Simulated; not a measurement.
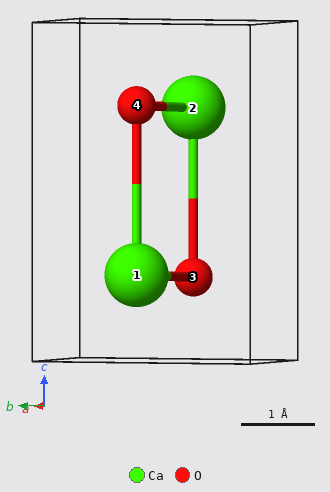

The structure (ball-and-stick view of the cell of the calculation, seen at an oblique angle; atoms are numbered from 1 in the order of the input). Near neighbours in the crystal (not all of them lie inside the picture): Ca has 5 O at 2.25 to 2.34 Å; O has 5 Ca at 2.25 to 2.34 Å.

CaO: single-point calculation

CaO (4 atoms in the cell), computed with DFT, r2SCAN, plane waves, PAW, no spin polarisation.

The structure was built on a prototype by a generator. The geometry comes from this level: r2SCAN. It belongs to a series of runs on one base structure; here: volume -6%. Figures and captions count atoms from 1; the log counts them from 0 in places.

**Input**
```yaml
crystal:
  lattice:
    - [3.8997586203, 0.0, 0.0]
    - [-1.9498793101, 3.3772900338, 0.0]
    - [0.0, 0.0, 4.6727385735]
  atoms:
    - { symbol: Ca, position: [0.3333333333, 0.6666666667, 0.25] }
    - { symbol: Ca, position: [0.6666666667, 0.3333333333, 0.75] }
    - { symbol: O, position: [0.6666666667, 0.3333333333, 0.25] }
    - { symbol: O, position: [0.3333333333, 0.6666666667, 0.75] }
kpoints:
  mp_grid: { grid: [6, 6, 4] }
hamiltonian:
  xc: r2scan
scf:
  occupations: { method: fixed }
  n_extra_bands: 5
output:
  forces: true
  stress: true
  eigenvalues: true
```

Launched with:
```bash
dft run input.yaml --threads 2 --pin off --max-ram 2764MiB --backend cpu --events-out ev --progress --plain --runs-dir out
```

**The program's output**
```
scf.n_extra_bands = 5 over 16 filled bands (N_el = 32.0): the run solves 21 bands
Engine: dft, aarch64-unknown-linux-gnu
Pseudopotentials: kind: paw
Pseudopotential: Ca, paw, valence charge 10, recommended cutoff 500 eV (meta_gga), Ca.paw
Pseudopotential: O, paw, valence charge 6, recommended cutoff 500 eV (meta_gga), O.paw
Functional definition: r2SCAN
  parameter k0 = 0.174
  parameter k1 = 0.065
  parameter a1 = 4.9479
  exchange = r2scan_x(k0 = k0, k1 = k1, a1 = a1)
  correlation = r2scan_c
Crystal: 4 atoms, lattice volume = 61.543 Å³
Basis set: ecut = 500 eV, 1559 PW (Γ), exchange–correlation on 120×120×144 points (64 copies of the dense FFT grid, shifted against one another)
Bands: 21, of which v1, the nominal top of the filled ones, is band 16 counted from 1 (15 counted from 0)
Symmetry: 24 space group operations
Space group: P63/mmc (ITA 194), of the structure as read, at distance tolerance 3.9e-5 Å
k-points: 21 of 144
Non-local potential: Ca, projectors of the file, l = 0: 3, l = 1: 2, l = 2: 2
Non-local potential: O, projectors of the file, l = 0: 2, l = 1: 2, l = 2: 1
PAW form: soft (Blöchl's): semilocal exchange-correlation on the pseudo side does not see the compensation charge
PAW frozen core: Ca, regenerated for the run's functional (the file was generated under x = pbe(κ = 0.804, μ = 0.2195149727645171), c = pbe(β = 0.06672455060314922))
PAW frozen core: O, regenerated for the run's functional (the file was generated under x = pbe(κ = 0.804, μ = 0.2195149727645171), c = pbe(β = 0.06672455060314922))
PAW one-centre angular grid: Ca, 302 points (default); XC on 160 Gauss nodes
PAW one-centre angular grid: O, 302 points (default); XC on 160 Gauss nodes
Initial density: superposition of atomic densities (neutral atoms: chi_scale 0, normalization atom), corrected by the library's trained network
Initial wavefunctions: pseudopotential atomic-orbital guess
Functional: x = r2scan, c = r2scan; τ floored in thin density (d = 2e-4 eV/Å³)
SCF iter   1: F=—  HF=-4787.537981 eV  |F-HF|=—  |Δ(HF+E_count)|=         —  Δρ=9.39e-3  dr2=6.45e-2  dr2_τ=1.40e-1  ethr=1.77e-3  ⟨swp⟩=4.3  Hψ=1876  notcnv=0  defer=57
preconditioner: auto → Resta (q_TF=auto, 2.447 Å⁻¹)  ε∞=2.9  [insulator: Δε(μ)=4.077 eV  Ē_g=18.356 eV  n_scr=20 (ndim 8)  ℏωp=25.0 eV  f_vac=0.101  ε∞_Penn≈2.9]
SCF iter   2: F=—  HF=-4787.708705 eV  |F-HF|=—  |Δ(HF+E_count)|=   1.71e-1  Δρ=5.26e-3  dr2=6.12e-3  dr2_τ=2.79e-3  ethr=2.02e-4  ⟨swp⟩=2.7  Hψ=933  notcnv=0  defer=56
SCF iter   3: F=—  HF=-4787.708127 eV  |F-HF|=—  |Δ(HF+E_count)|=   5.78e-4  Δρ=2.07e-3  dr2=1.66e-3  dr2_τ=1.41e-4  ethr=1.91e-5  ⟨swp⟩=2.1  Hψ=613  notcnv=0  defer=63
SCF iter   4: F=—  HF=-4787.707950 eV  |F-HF|=—  |Δ(HF+E_count)|=   1.77e-4  Δρ=3.85e-4  dr2=4.75e-5  dr2_τ=1.25e-5  ethr=5.20e-6  ⟨swp⟩=2.2  Hψ=728  notcnv=0  defer=62
SCF iter   5: F=—  HF=-4787.707971 eV  |F-HF|=—  |Δ(HF+E_count)|=   2.12e-5  Δρ=6.42e-5  dr2=1.98e-6  dr2_τ=2.51e-7  ethr=1.49e-7  ⟨swp⟩=2.3  Hψ=658  notcnv=0  defer=46
SCF iter   6: F=-4787.707973 eV  HF=-4787.707973 eV  |F-HF|=1.53e-8  |Δ(HF+E_count)|=   1.72e-6  Δρ=1.12e-5  dr2=5.94e-8  dr2_τ=9.86e-9  ethr=3.13e-10  ⟨swp⟩=9.1  Hψ=2986  notcnv=0
SCF 1 converged in 6 iterations: F = -4787.707973 eV  dr2 = 5.94e-8
  greatest PAW one-centre occupation: 0.995 electrons in one spin orbital (limit 2), on the Ca atom at site 1 (counted from 0), in its partial waves of l = 0
SCF converged after 6 iterations
Free energy (F): -4787.707973 eV
Harris-Foulkes:  -4787.707973 eV  (|F-HF|=1.53e-8)
Internal energy: -4787.707973 eV  (E = F + TS)
E sigma→0 (E₀):  -4787.707973 eV
Fermi energy:    6.166438 eV
--- Per-component energies (eV) ---
  E_band       = -263.452833
  E_kinetic    = 918.406907
  E_local      = -2110.061138  (includes V_loc(G=0)·N_el)
  E_nonlocal   = 221.633519
  E_hartree    = 736.247476
  E_xc         = -425.297360
  E_vxc        = -606.640302  (∫ρ·V_xc dr)
  E_paw        = -2047.859771  (= ΣΔE_a)
  E_vpaw       = -196.712467  (= ΣTr[D̂ρ^β])
  E_aug_tail   = 0.002048  (compensation charges beyond the density's cutoff)
  E_vtau       = 37.416128  (kinetic-family band-sum trace: ∫τ·v_τ [+ j·A + Jᵃ·Aᵃ] dr)
  E_ewald      = -2080.274441
  E_core_change = -0.505212  (= ΣΔE_core)
  E_smearing   = -0.000000  (= −TS)
  E_closure    = 0.000000  (closes the sum)
  Σ components = -4787.707973   (vs F -4787.707973, Δ=0.00e0)
--- Forces (eV/Å), atoms counted from 1 ---
  atom   1  Ca    -0.00000000    -0.00000000     0.00000000
  atom   2  Ca    -0.00000000     0.00000000    -0.00000000
  atom   3  O      0.00000000     0.00000000    -0.00000000
  atom   4  O     -0.00000000    -0.00000000     0.00000000
  max |Σ_I F_I| component: 5.55e-17 eV/Å
--- Stress (GPa, compression-positive) ---
        6.355825       0.000000      -0.000000
        0.000000       6.355825       0.000000
       -0.000000       0.000000       7.219458
  P = ⅓ Tr σ = 6.6437 GPa (66.437 kbar)
--- Band table (eV; the first three rows and the last of 21) ---
  k-point 0: bands = ["-32.5964", "-32.4223", "-13.1478", "-12.8352", "-12.8352", "-12.5927", "-12.5927", "-12.4364", "-10.3316", "-10.1851", "4.8821", "4.8821", "4.8920", "4.8920", "5.1243", "6.1664", "10.0205", "13.1349", "13.1349", "14.9752", "15.0052"]
  k-point 1: bands = ["-32.5705", "-32.4473", "-13.2323", "-12.7992", "-12.7992", "-12.7878", "-12.6277", "-12.6277", "-9.9347", "-9.8948", "4.7425", "4.8147", "4.8147", "4.8290", "4.8290", "5.3246", "10.5964", "13.6593", "13.7541", "13.7541", "15.5376"]
  k-point 2: bands = ["-32.5085", "-32.5085", "-13.1855", "-13.1855", "-12.7128", "-12.7128", "-12.7128", "-12.7128", "-9.6082", "-9.6082", "4.4997", "4.4997", "4.7589", "4.7589", "4.7589", "4.7589", "11.8746", "11.8746", "14.9659", "14.9659", "14.9659"]
  k-point 20: bands = ["-32.4861", "-32.4861", "-13.8938", "-13.8938", "-12.8455", "-12.8455", "-12.4685", "-12.4685", "-8.9205", "-8.9205", "4.0945", "4.0945", "5.1517", "5.1517", "5.2290", "5.2290", "11.4939", "11.4939", "14.5840", "14.5840", "15.2563"]
```

**Results in brief**

| quantity | value |
| --- | --- |
| outcome | converged |
| space group (tolerance 0.01 Å) | P6₃/mmc (194) |
| electrons treated | 32 |
| free energy | −4787.7080 eV |
| Fermi energy | 6.166 eV |
| gap on the k-point mesh | 3.85 eV |
| pressure | 6.64 GPa |
| largest force (length of the vector) | under 0.001 eV/Å |
| hardware | 2 threads of Arm Neoverse V2, 24 GiB of memory available, shared host |
| wall time | 1.9 s (CPU time 3.6 s) |
| peak memory | 0.44 GiB |

The cell is under a pressure of 6.6 GPa at this level, so it is not at its volume of zero pressure.
